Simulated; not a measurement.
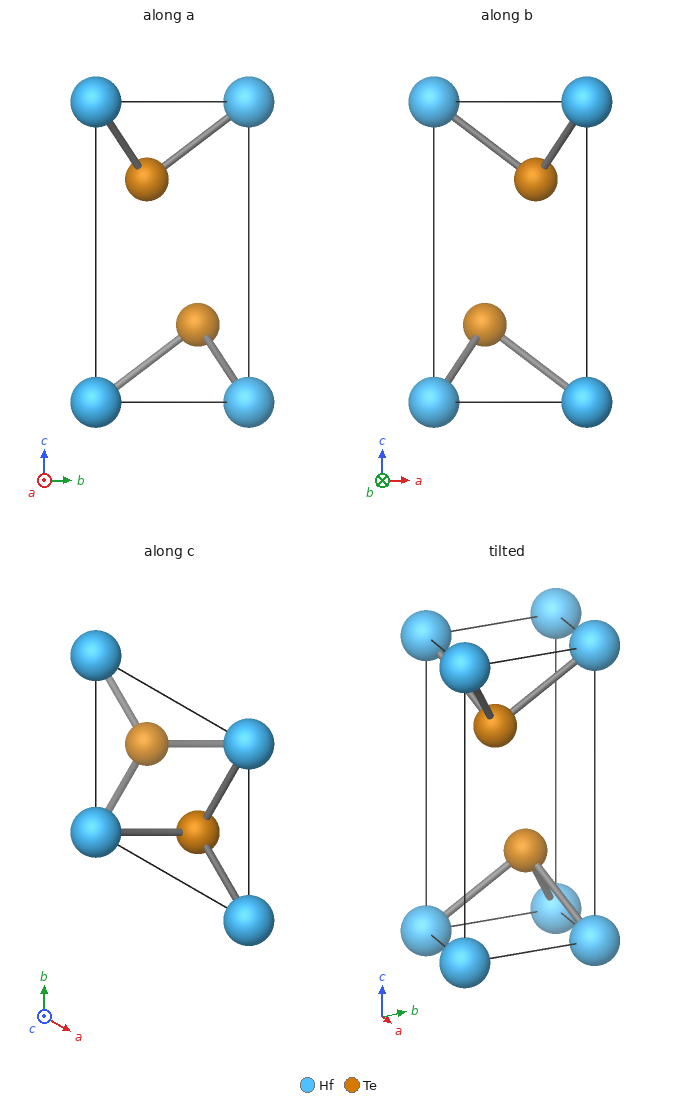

The image is a ball-and-stick drawing of a crystal, viewed along the a axis, along the b axis, along the c axis and slightly off an axis. One conventional unit cell is framed, with atoms on its boundary repeated.

Lattice parameters: a = 3.9743 Å, b = 3.9743 Å, c = 6.7601 Å, α = 90.000°, β = 90.000°, γ = 120.000°.

From the views, write a CIF in P1 with every atom of the cell, with free fractional coordinates to two decimals.

Answer.
```cif
data_structure
_symmetry_space_group_name_H-M 'P 1'
_symmetry_Int_Tables_number 1
_cell_length_a 3.9743
_cell_length_b 3.9743
_cell_length_c 6.7601
_cell_angle_alpha 90.000
_cell_angle_beta 90.000
_cell_angle_gamma 120.000
_cell_volume 92.47
loop_
_atom_site_label
_atom_site_type_symbol
_atom_site_fract_x
_atom_site_fract_y
_atom_site_fract_z
_atom_site_occupancy
Hf1 Hf 0.00 0.00 0.00 1
Te1 Te 0.3333 0.6667 0.26 1
Te2 Te 0.6667 0.3333 0.74 1
```

The structure was taken from a structure type filled with these elements by a generator (whether the compound takes this form wasn't checked). Earlier steps of the study may have refined or changed the cell and positions. The program was used for an electronic-structure calculation on it.

The LDA single point behind this (3 atoms in its input) took 3.5 s (wall time) on 4 threads of Arm Neoverse V1, with a peak memory of 0.49 GiB. Command: `dft run input.yaml --threads 4 --pin off --max-ram 7372MiB --backend cpu --events-out ev --progress --plain --runs-dir out`. The host was shared, and the program was a development build.
